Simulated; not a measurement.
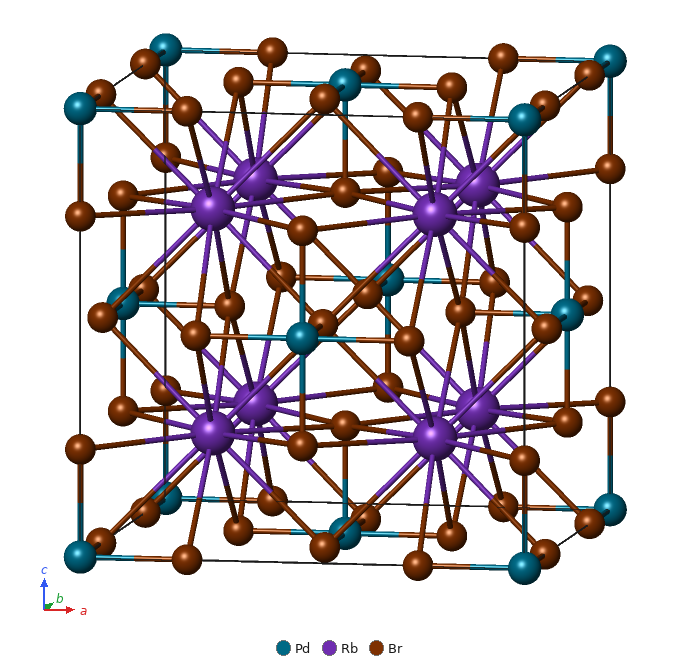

This ball-and-stick model is shown slightly off an axis. The lines enclose the conventional unit cell; boundary atoms appear with their images. Cell: a = 10.37 Å, b = 10.37 Å, c = 10.37 Å, α = 90.00°, β = 90.00°, γ = 90.00°.

The geometry is that of a generated cell, made by putting these elements into a known structure type (the compound may or may not exist in this form), without relaxation. A calculation with the program used it as input.

Characterise what is shown.

It has the composition Rb₂PdBr₆. The structure has Fm-3m (No. 225) symmetry and a face-centred cubic lattice. With Z = 4, the cell contains 8 Rb, 4 Pd, 24 Br. The neighbours of Pd are six Br in an octahedral arrangement at about 2.5 Å. About every Rb there are twelve Br in a cuboctahedral arrangement at about 3.7 Å. About every Br there are four Rb and one Pd in a distorted square pyramidal arrangement (about 3.7 Å to Rb, 2.5 Å to Pd). With all bonds counted the structure is a three-dimensional framework. Leaving out the bonds to Rb, what remains is separate PdBr6 groups.

All computed values are from DFT, PAW plane waves, PBE. Settings: 420 eV cutoff, k-points about 0.21 Å⁻¹ apart, cold smearing of 0.076 eV, no spin polarisation.

Metal or not?

A semiconductor at this level, with a gap of 0.56 eV on the k-mesh.

What are the atomic charges by Bader's partition?

Rb +0.85 e; Pd +0.62 e; Br -0.39 e.

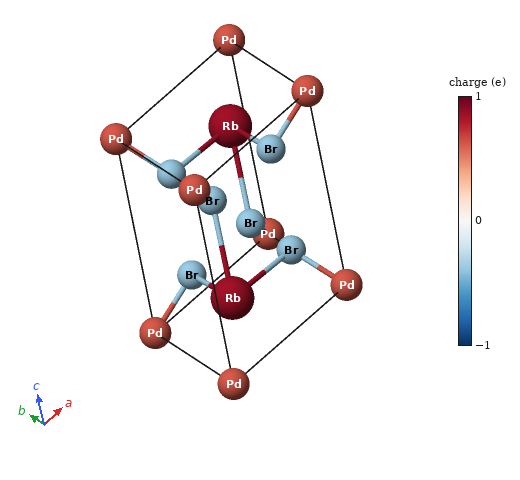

The atoms coloured by those charges. The run's cell of 9 atoms is drawn, so axes and origin can differ from the first picture.

Is the structure in equilibrium?

No. The largest force is 0.09 eV/Å, on Br. The pressure is 1.5 GPa, so the cell would expand.

The run behind this (9 atoms in its input) needed 82 s on one thread (processor not recorded). The program was a development build.
